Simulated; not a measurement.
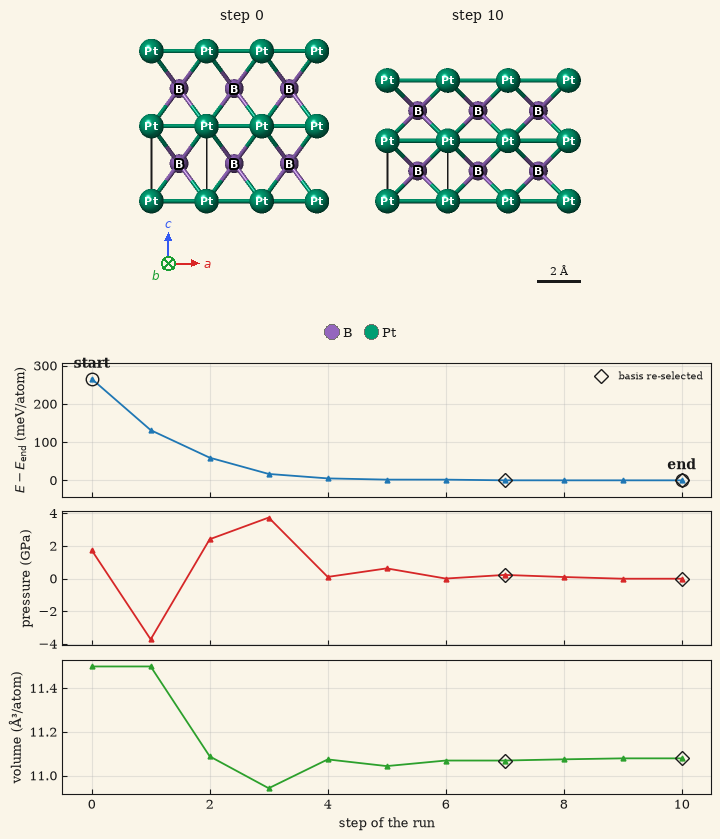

First and last geometry of a relaxation of crystalline BPt (a generated structure, set up in P4/mmm), with the history of the run. A ball-and-stick model of the cell of the calculation, repeated 3 × 1 × 2 with one cell outlined, seen along the b axis.

Theory: DFT PBE, scalar-relativistic, plane waves, PAW. (plane-wave cutoff 420 eV; k-point mesh 22 × 22 × 16; occupations gaussian; smearing width 0.1 eV; no spin polarisation; cell and atoms relaxed; force threshold 0.01 eV/Å; at most 80 steps)

Q: Read the history and describe the run.

A: It converged. Over 8 accepted moves (10 points after the start) the energy falls by 266 meV per atom. All forces vanish by symmetry, so only the cell relaxes. Pressure: 1.74 GPa at the start and −0.01 GPa at the end. The SCF was repeated twice at an unchanged geometry on a basis and grid sized afresh for the cell, which shifted the energy by 1.7 meV per atom at most. No atom moves by more than 0.005 Å relative to the cell. The drawn cell changes as follows: a = b 2.567 → 2.809 Å (+9.5 %), c 3.491 → 2.807 Å (−19.6 %); the volume changes by −3.7 %. Some distances before and after: Pt–Pt 2.567 → 2.809 Å, B–Pt 2.518 → 2.432 Å. The space group (tolerance 0.01 Å) goes from P4/mmm (No. 123) to Pm-3m (No. 221).

Run time: the PBE cell relaxation behind this (2 atoms in its input) took 58 s on one thread of AMD EPYC 9R45 (Zen 5), with a peak memory of 0.58 GiB. Command: `dft run input.yaml --threads 1 --pin off --max-ram 2048MiB --backend cpu --events-out ev --progress --plain --runs-dir out`. The host was shared, and the program was a development build.
